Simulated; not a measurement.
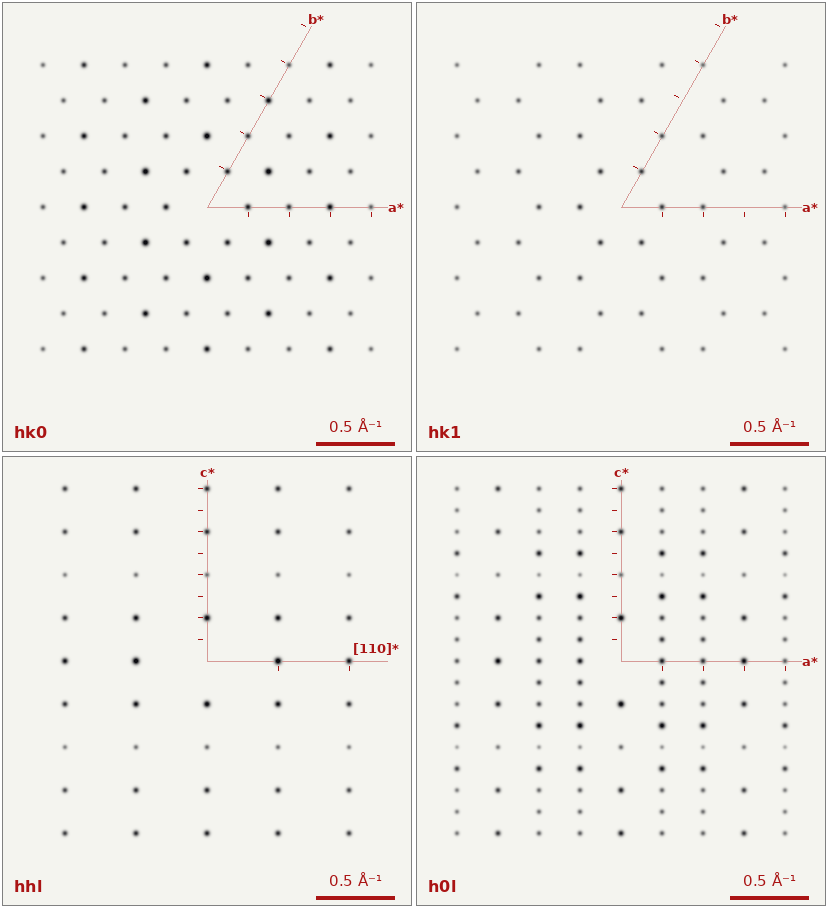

Simulated precession-type sections (X-rays; kinematic intensities, B = 0.5 Å²). The ticks mark integer indices of the conventional cell.

Question: What cell do the layers give?

Answer: a* = 0.264, b* = 0.264, c* = 0.139 Å⁻¹, γ* = 60°; the cell is hexagonal with a = 4.38 Å, c = 7.22 Å (hexagonal axes).

Question: Which reflection conditions do the layers show?

Answer: Reflections are present only under these conditions. hkl: no condition; hk0: no condition; h0l: no condition; hhl: l = 2n; 00l: l = 2n. The lattice is primitive (P). Further gaps, such as 0 3 1, 3 0 1, 3 0 3, come from atoms on special positions, not from the group's general conditions.

Question: Which space groups fit?

Answer: The intensities have Laue symmetry 6/mmm (the hk0 layer shows 6mm, hk1 shows 6mm). With these conditions the candidates are P6_3mc (No. 186), P-62c (No. 190), P6_3/mmc (No. 194). Diffraction geometry alone does not choose among them; the structure has P6_3mc. The compound is GaSb. Structure: the end point of a relaxation with the program, DFT PBE, scalar-relativistic, plane waves, PAW; the starting structure was generated, so it need not be a known form of this composition.

Timing: the PBE cell relaxation behind this (4 atoms in its input) took 3 min of wall time on one thread of Arm Neoverse V1, with a peak memory of 0.51 GiB. The command was `dft run input.yaml --threads 1 --pin off --max-ram 2560MiB --backend cpu --events-out ev --progress --plain --runs-dir out`. The host was shared, so the time is rough. The program was a development build.
